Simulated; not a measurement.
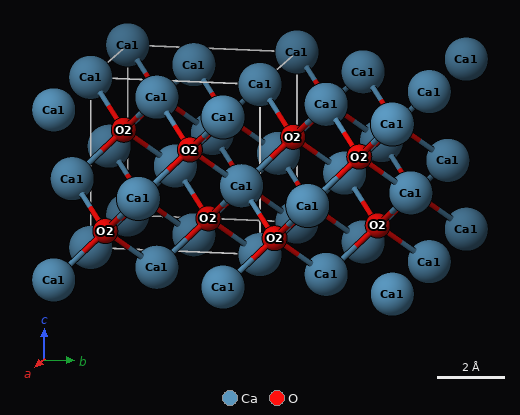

Reference structure: solid CaO (built on the zincblende type) at its r2SCAN-relaxed geometry. A ball-and-stick model of the conventional cell (4 times the calculation's cell), repeated 2 × 2 × 1 with one cell outlined, seen slightly off an axis. Lengths and directions refer to the drawn axes.

Method: DFT, r2SCAN, plane waves, PAW. Set-up: plane-wave cutoff 500 eV; k-point mesh 8 × 8 × 8; occupations fixed; no spin polarisation.

Change: The cell is strained by −1.0 % along [1 −1 1] and none across it (volume −1.0 %). The atoms were relaxed with r2SCAN under that strain, and this is a single point on that geometry.

What does the calculation give for the changed structure?

The energy changes by less than 1 meV per atom. The pressure goes from 0.0 to 0.8 GPa. The principal stresses (compression positive) are 1.3 GPa along [1 −1 1] and 0.6 GPa across it. The forces stay under 0.01 eV/Å. Near-neighbour distances before and after: Ca–O 2.257 → 2.246 to 2.251 Å. The space group (tolerance 0.01 Å) goes from F-43m (No. 216) to R3m (No. 160).

Time and hardware: of two timed runs behind this (r2SCAN single point; inputs of 2 atoms), the shorter took 1.1 s of wall time and the longer 1.9 s, on 4 threads of Arm Neoverse V2. The hosts were shared with other jobs. The program was a development build.
